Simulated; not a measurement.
# What a change does: single-point calculation on Al

System: Al (C2/c, 2 atoms in the cell).
Method of the first run: DFT, LDA (PW92), plane waves (420 eV) with PAW, scalar-relativistic, no spin polarisation.

Text and figures count atoms from 1; the logs count them from 0 in places.

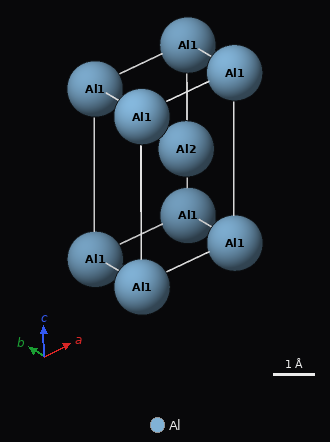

Fig. 1: The structure as given in the input (spheres-only view of the reduced cell, seen slightly off an axis; atoms are numbered from 1 in the order of the input).

## Input, the first run
```yaml
crystal:
  lattice:
    - [-3.1643211438, 2.7725037496, 1.3154737465]
    - [2.7725037496, -3.1643211438, 1.3154737465]
    - [2.2993612592, 2.2993612592, -2.0330880218]
  atoms:
    - { symbol: Al, position: [0.9895142962, 0.0104857038, 0.0] }
    - { symbol: Al, position: [0.7604857038, 0.2395142962, 0.5] }
hamiltonian:
  xc: lda
  pseudopotentials:
    kind: paw
    paw:
      Al: "pseudopotentials/Al.paw"
basis:
  ecutwfc: 420
  fft_grid_basis: typed
kpoints:
  mp_grid: { grid: [18, 18, 12], shift: [0, 0, 0] }
magnetization:
  spin_polarized: false
scf:
  occupations: { method: fermi_dirac, width: 0.1 }
  lower_state_search: "off"
output:
  stress: true
```

Hardware: 2 threads of an Arm (aarch64) CPU, shared host.

## Output, shortened to warnings, some set-up lines, iterations and results (the first run)
```
Warning: [file] the record states the generating functional pbe (its physics header spells it `PBE`), which answers neither for hamiltonian.xc's functional nor for the lda family's — results may be inconsistent (PPs are generated against a specific XC)
Basis set: ecut = 420 eV, 623 PW (Γ)
Symmetry: 4 space group operations
k-points: 1037 of 3888
Initial density: superposition of atomic densities (neutral atoms: chi_scale 0, normalization atom), corrected by the library's trained network
[...]
SCF iter   1: F=—  HF=-1025.535144 eV  |F-HF|=—  |Δ(HF+E_count)|=         —  Δρ=3.85e-3  dr2=4.67e-3  ethr=1.77e-3  ⟨swp⟩=5.1  Hψ=59510  notcnv=0
SCF iter   2: F=—  HF=-1025.533995 eV  |F-HF|=—  |Δ(HF+E_count)|=   1.15e-3  Δρ=2.38e-3  dr2=1.87e-3  ethr=7.78e-5  ⟨swp⟩=1.0  Hψ=15555  notcnv=0
SCF iter   3: F=—  HF=-1025.533204 eV  |F-HF|=—  |Δ(HF+E_count)|=   7.91e-4  Δρ=1.47e-4  dr2=1.20e-5  ethr=3.12e-5  ⟨swp⟩=2.0  Hψ=10370  notcnv=0
SCF iter   4: F=—  HF=-1025.533203 eV  |F-HF|=—  |Δ(HF+E_count)|=   1.51e-6  Δρ=1.08e-4  dr2=1.39e-5  ethr=2.01e-7  ⟨swp⟩=2.0  Hψ=9448  notcnv=0
SCF iter   5: F=-1025.533198 eV  HF=-1025.533198 eV  |F-HF|=2.44e-9  |Δ(HF+E_count)|=   4.55e-6  Δρ=5.10e-6  dr2=4.20e-9  ethr=2.01e-7  ⟨swp⟩=2.0  Hψ=9187  notcnv=0
SCF iter   6: F=-1025.533198 eV  HF=-1025.533198 eV  |F-HF|=7.37e-11  |Δ(HF+E_count)|=   6.11e-9  Δρ=9.72e-7  dr2=1.40e-10  ethr=6.99e-11  ⟨swp⟩=1.3  Hψ=21457  notcnv=0
SCF 1 converged in 6 iterations: F = -1025.533198 eV  dr2 = 1.40e-10
SCF converged after 6 iterations
Free energy (F): -1025.533198 eV
Harris-Foulkes:  -1025.533198 eV  (|F-HF|=7.37e-11)
Internal energy: -1025.508252 eV  (E = F + TS)
E sigma→0 (E₀):  -1025.520725 eV
Entropy (-TS):   -0.024946 eV (-12.473 meV/atom)
Fermi energy:    8.262248 eV
--- Per-component energies (eV) ---
  E_band       = 22.040187
  E_kinetic    = 48.242645
  E_local      = 17.621579  (includes V_loc(G=0)·N_el)
  E_nonlocal   = 22.912131
  E_hartree    = 0.757207
  E_xc         = -79.686373
  E_vxc        = -59.820624  (∫ρ·V_xc dr)
  E_paw        = -887.026750  (= ΣΔE_a)
  E_vpaw       = -8.429955  (= ΣTr[D̂ρ^β])
  E_aug_tail   = -0.000008  (compensation charges beyond the density's cutoff)
  E_ewald      = -148.440116
  E_core_change = 0.111433  (= ΣΔE_core)
  E_smearing   = -0.024946  (= −TS)
  E_closure    = 0.000000  (closes the sum)
  Σ components = -1025.533198   (vs F -1025.533198, Δ=0.00e0)
--- Stress (GPa, compression-positive) ---
        7.630018      -0.247321      -0.028689
       -0.247321       7.630018      -0.028689
       -0.028689      -0.028689       7.525691
  P = ⅓ Tr σ = 7.5952 GPa (75.952 kbar)
```

The input of the second run differs as follows (lines with − go, lines with + come):
```diff
-    - [-3.1643211438, 2.7725037496, 1.3154737465]
-    - [2.7725037496, -3.1643211438, 1.3154737465]
-    - [2.2993612592, 2.2993612592, -2.0330880218]
+    - [-3.2535034935, 2.8506432264, 1.3525486938]
+    - [2.8506432264, -3.2535034935, 1.3525486938]
+    - [2.3641658194, 2.3641658194, -2.0903880108]
```

How does the second run compare with the first run?

With the same functional and potentials, the second run lies 29.5 meV per atom lower. The pressure goes from 7.60 to −0.08 GPa. The volume per atom goes from 15.59 to 16.95 Å³. The cell is scaled evenly with the atoms at fixed fractional positions, so −ΔP/Δ ln V estimates the bulk modulus midway between the two volumes: about 92 GPa. The number of SCF iterations is the same. The plane waves at Γ go from 623 to 671.

## Output, shortened to warnings, some set-up lines, iterations and results (the second run)
```
Warning: [file] the record states the generating functional pbe (its physics header spells it `PBE`), which answers neither for hamiltonian.xc's functional nor for the lda family's — results may be inconsistent (PPs are generated against a specific XC)
Basis set: ecut = 420 eV, 671 PW (Γ)
Symmetry: 4 space group operations
k-points: 1037 of 3888
Initial density: superposition of atomic densities (neutral atoms: chi_scale 0, normalization atom), corrected by the library's trained network
[...]
SCF iter   1: F=—  HF=-1025.593891 eV  |F-HF|=—  |Δ(HF+E_count)|=         —  Δρ=3.60e-3  dr2=4.44e-3  ethr=1.77e-3  ⟨swp⟩=5.1  Hψ=59061  notcnv=0
SCF iter   2: F=—  HF=-1025.592859 eV  |F-HF|=—  |Δ(HF+E_count)|=   1.03e-3  Δρ=2.22e-3  dr2=1.78e-3  ethr=7.40e-5  ⟨swp⟩=1.0  Hψ=15555  notcnv=0
SCF iter   3: F=—  HF=-1025.592144 eV  |F-HF|=—  |Δ(HF+E_count)|=   7.15e-4  Δρ=1.47e-4  dr2=1.62e-5  ethr=2.96e-5  ⟨swp⟩=2.0  Hψ=10368  notcnv=0
SCF iter   4: F=—  HF=-1025.592142 eV  |F-HF|=—  |Δ(HF+E_count)|=   2.37e-6  Δρ=1.03e-4  dr2=1.42e-5  ethr=2.70e-7  ⟨swp⟩=2.0  Hψ=9401  notcnv=0
SCF iter   5: F=—  HF=-1025.592138 eV  |F-HF|=—  |Δ(HF+E_count)|=   4.05e-6  Δρ=3.62e-5  dr2=1.74e-6  ethr=2.36e-7  ⟨swp⟩=1.2  Hψ=7696  notcnv=0
SCF iter   6: F=-1025.592137 eV  HF=-1025.592137 eV  |F-HF|=4.41e-8  |Δ(HF+E_count)|=   5.28e-7  Δρ=6.41e-6  dr2=5.36e-8  ethr=1.67e-9  ⟨swp⟩=2.8  Hψ=23890  notcnv=0
SCF 1 converged in 6 iterations: F = -1025.592137 eV  dr2 = 5.36e-8
SCF converged after 6 iterations
Free energy (F): -1025.592137 eV
Harris-Foulkes:  -1025.592137 eV  (|F-HF|=4.41e-8)
Internal energy: -1025.566020 eV  (E = F + TS)
E sigma→0 (E₀):  -1025.579078 eV
Entropy (-TS):   -0.026117 eV (-13.059 meV/atom)
Fermi energy:    7.381895 eV
--- Per-component energies (eV) ---
  E_band       = 18.166132
  E_kinetic    = 45.701088
  E_local      = 15.011844  (includes V_loc(G=0)·N_el)
  E_nonlocal   = 22.434688
  E_hartree    = 0.778693
  E_xc         = -78.562983
  E_vxc        = -58.418053  (∫ρ·V_xc dr)
  E_paw        = -886.669577  (= ΣΔE_a)
  E_vpaw       = -8.120589  (= ΣTr[D̂ρ^β])
  E_aug_tail   = -0.000008  (compensation charges beyond the density's cutoff)
  E_ewald      = -144.371198
  E_core_change = 0.111433  (= ΣΔE_core)
  E_smearing   = -0.026117  (= −TS)
  E_closure    = 0.000000  (closes the sum)
  Σ components = -1025.592137   (vs F -1025.592137, Δ=0.00e0)
--- Stress (GPa, compression-positive) ---
       -0.069396       0.066278       0.005522
        0.066278      -0.069396       0.005522
        0.005522       0.005522      -0.108260
  P = ⅓ Tr σ = -0.0824 GPa (-0.824 kbar)
```

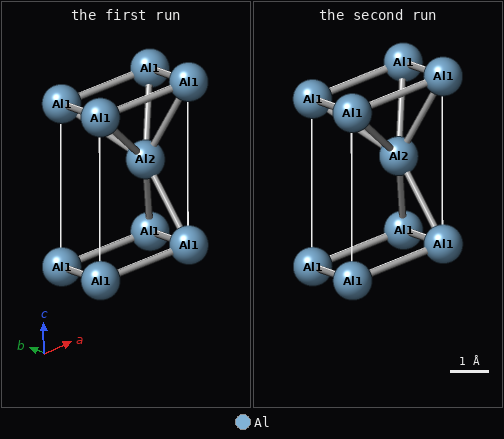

Fig. 2: The two input geometries at one scale (ball-and-stick view of the reduced cell, seen slightly off an axis). No atom moves by more than 0.005 Å relative to the cell. Cell: a 2.689 → 2.764 Å (+2.8 %), b 2.763 → 2.841 Å (+2.8 %), c 4.408 → 4.532 Å (+2.8 %). Volume +8.7 %. Among the contacts that change: Al1–Al1 2.763 → 2.841 Å, Al1–Al2 2.730 → 2.807 Å.

## The two runs side by side

| quantity | the first run | the second run |
| --- | --- | --- |
| outcome | converged | converged |
| free energy per atom (eV) | −512.7666 | −512.7961 |
| energy per atom, smearing taken to zero (eV) | −512.7604 | −512.7895 |
| pressure (GPa) | 7.60 | −0.08 |
| volume per atom (Å³) | 15.59 | 16.95 |
| SCF iterations | 6 | 6 |
| irreducible k-points | 1037 | 1037 |
| plane waves at Γ | 623 | 671 |
| wall time (shared host) | 6.3 s | 7.4 s |

For both runs: Warnings: the PAW datasets were made with another functional. For the first run: The cell is under a pressure of 7.6 GPa at this level, so it is not at its volume of zero pressure.
